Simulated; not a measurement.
```
B N O C
1.0
     5.01636    0.00000    0.00000
    -2.50818    4.34429    0.00000
     0.00000    0.00000   18.95000
B N O C
4 4 1 1
Direct
  0.16667 0.33333 0.21108
  0.16667 0.83333 0.21108
  0.66667 0.33333 0.21108
  0.66667 0.83333 0.21108
  0.33333 0.16667 0.21108
  0.33333 0.66667 0.21108
  0.83333 0.16667 0.21108
  0.83333 0.66667 0.21108
  0.50000 0.50000 0.36412
  0.50000 0.50000 0.42480
```

Not relaxed (largest force component 1.6 eV/Å); PAW files of the earlier set (soft_1).

The calculation used an electronic-structure code, DFT PBE+D3(BJ), scalar-relativistic, plane waves, PAW.

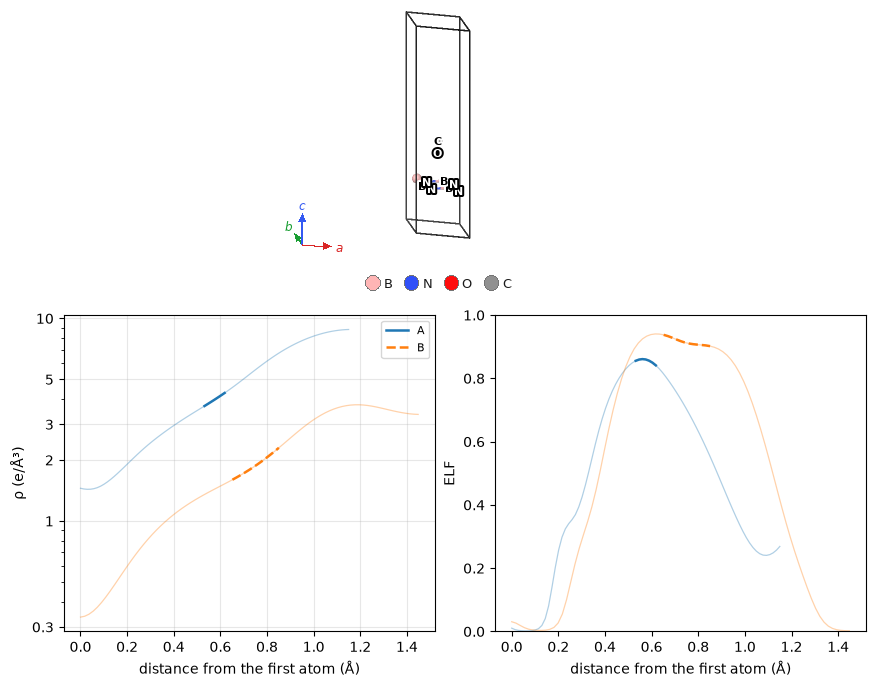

B₄CN₄O (slab). Valence electron density and electron localisation function along straight lines between neighbouring atoms. Thin, pale parts lie inside the atomic spheres. The structure is drawn too.

The density is the valence pseudo-density of a PAW calculation; it isn't the true density close to the nuclei.

> Which curve belongs to which contact (B–N and C–O)? The first atom named is at distance zero.

Curve A: C–O (1.15 Å): the density is about 4 e/Å³ at the midpoint; the ELF peaks at about 0.85 between the atoms (inside overlapping PAW spheres, so only a guide); a short, multiple covalent bond. Curve B: B–N (1.45 Å): ρ is about 1.8 e/Å³ halfway; the ELF peaks at about 0.95 between the atoms (a polar covalent bond).

Cost: the PBE+D3(BJ) single point behind this (10 atoms in its input) needed 14 s of wall time on one thread of Arm Neoverse V1, with a peak memory of 0.48 GiB. Command: `dft run input.yaml --threads 1 --pin off --max-ram 3072MiB --backend cpu --events-out ev --progress --plain --runs-dir out`. The host was shared, so the time is rough. The program was a development build.
